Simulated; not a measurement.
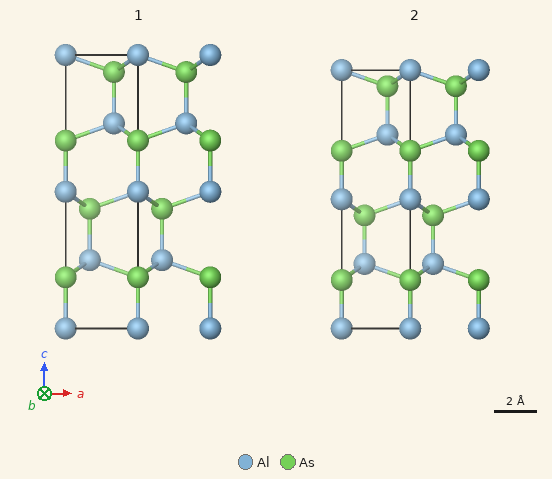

Two geometries of a crystal of AlAs (built on the 4H polytype type), drawn at one scale. One is the start of a relaxation, the other its converged end. Style: ball-and-stick. Shown: the cell of the calculation, repeated 2 × 1 × 1 with one cell outlined, along the b axis.

Level of theory: DFT, PBE, plane waves, PAW. (plane-wave cutoff 420 eV; k-point mesh 12 × 12 × 2; occupations fermi dirac; smearing width 0.02 eV; no spin polarisation; cell and atoms relaxed; force threshold 0.005 eV/Å)

Question: Which one is relaxed?

Answer: Structure 1 is the relaxed one. The energy falls by 1.192 eV per cell of the calculation in 5 accepted moves (7 points after the start). Largest force component: 0.088 eV/Å at the start, 0.00039 eV/Å at the end. The pressure goes from 15.52 to 0.00 GPa. At 2 points the geometry stayed and the basis and grid were re-selected for the new cell (energy shift of 13.0 meV per cell of the calculation at most each time). The largest moves relative to the cell, 0.005 Å, are those of As atoms. By element the largest moves are As 0.005 Å, Al 0.001 Å. The drawn cell changes as follows: a = b 3.835 → 4.046 Å (+5.5 %), c 12.526 → 13.256 Å (+5.8 %); the volume changes by +17.7 %. Among the contacts that change: Al–As 2.349 → 2.489 Å. The space group stays P6_3mc (No. 186).

Cost: the PBE relaxation behind this (8 atoms in its input) took 77 s on 2 threads of AMD EPYC 7R13 (Zen 3), with a peak memory of 0.71 GiB. The command was `dft run input.yaml --threads 2 --pin off --max-ram 29491MiB --backend cpu --events-out ev --progress --plain --runs-dir out`. The host was shared, so the time is rough. The program was a development build.
